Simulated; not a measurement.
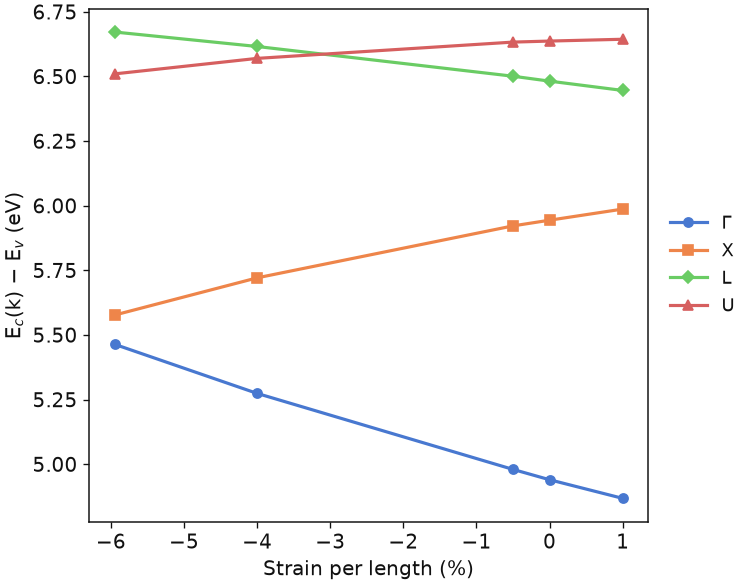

Lowest conduction level at each named k point, counted from the valence-band top at Γ. The names follow the standardised cell of this lattice; in reduced coordinates of the cell that was run, X is (0.5, 0, 0.5), L is (0.5, 0.5, 0.5) and U is (0.625, 0.25, 0.625).

System: rocksalt KI, space group Fm-3m (No. 225), 2 atoms in the primitive cell, relaxed with r2SCAN; unstrained, cubic a = 7.089 Å. All lengths are scaled by the strain listed; symmetry fixes the atoms. Points keep the names and reduced coordinates of the unstrained primitive cell. Computed with an electronic-structure code: HSE06, built-in PAW set, no spin polarisation, no spin-orbit coupling, 4×4×4 k mesh, 420 eV cutoff, fixed occupations.

Q: How does each level move from −5.95 % to +1 %?

A: Γ falls by 0.59 eV, X rises by 0.41 eV, L falls by 0.22 eV and U rises by 0.13 eV.

Q: How fast do the levels move with strain?

A: Straight lines through the points have slopes of −86 at Γ, +59 at X, −33 at L and +19 at U (meV for each 1 % of strain).

The values:
```csv
strain,Γ (eV),X (eV),L (eV),U (eV)
−5.95 %,5.46,5.58,6.67,6.51
−4 %,5.27,5.72,6.62,6.57
−0.5 %,4.98,5.92,6.50,6.63
0 %,4.94,5.94,6.48,6.64
+1 %,4.87,5.99,6.45,6.64
```

Spin-orbit coupling is left out, which matters for I. The PAW data sets were made with another functional. The k mesh is thin for exact exchange.

Cost: 5 timed runs behind this (HSE06 single point; inputs of 2 atoms) took 24 s to 1.8 min of wall time each (median 37 s), on 2 to 4 threads of various AMD EPYC, Arm Neoverse and Intel Xeon processors (where recorded). Launch command of the longest: `dft run input.yaml --threads 2 --pin off --max-ram 2211MiB --backend cpu --events-out ev --progress --plain --runs-dir out`. Some hosts were shared, and the program was a development build.
